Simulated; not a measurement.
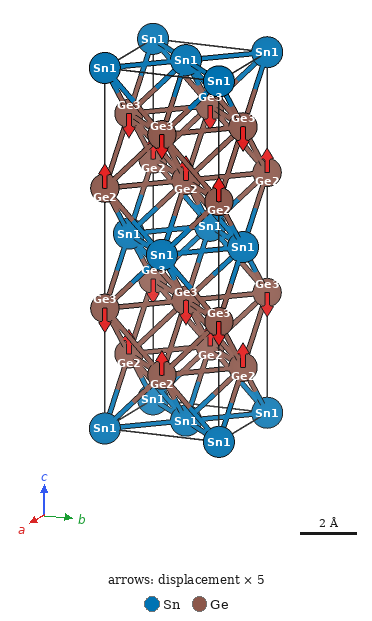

This is a relaxation of crystalline SnGe₂ (a generated structure, set up in Fmmm) (coarse preliminary run). The starting structure is drawn; red arrows show the displacements (the part carried along by the change of the cell is left out), 5 times their true length.

The picture is a ball-and-stick view of the conventional cell (4 times the calculation's cell), seen slightly off an axis. Lengths and directions refer to the drawn axes.

These are results of DFT PBE, scalar-relativistic, plane waves, PAW, not measurements. (plane-wave cutoff 420 eV; k-point mesh 6 × 6 × 6; occupations gaussian; smearing width 0.1 eV; no spin polarisation; cell and atoms relaxed; force threshold 0.04 eV/Å; at most 70 steps)

Q: Describe the change and its energy.

A: The largest moves relative to the cell, 0.19 Å, are those of Ge2 and Ge3. Ge2 goes along +c. Sn stays in place. The drawn cell changes as follows: a 4.338 → 4.509 Å (+3.9 %), b 4.526 → 4.945 Å (+9.3 %), c 13.577 → 11.891 Å (−12.4 %); the volume changes by −0.5 %. Among the contacts that change: Ge2–Ge3 3.135 → 2.765 Å, Ge2–Ge3 (another image) 3.200 → 2.946 Å, Sn1–Sn1 3.135 → 3.346 Å, Ge2–Ge2 3.135 → 3.346 Å. Bond angles that change, for instance: Sn1–Ge3–Sn1 87.6° → 92.1°. The space group stays Fmmm (No. 69). After 7 accepted moves (11 points after the start) the energy has fallen by 97.2 meV per atom. The largest force component goes from 0.6 to 0.019 eV/Å. Pressure: 0.99 GPa at the start and 0.14 GPa at the end. The line search rejected the trial steps at points 2, 5, 9 of the run, counted from 0. At 1 point the geometry stayed and the basis and grid were re-selected for the new cell (energy shift of 0.5 meV per atom at most each time). The run took 38 s on 1 thread of Intel(R) Xeon(R) Platinum 8488C (Sapphire Rapids), with other jobs on the host, peak memory 0.46 GiB.
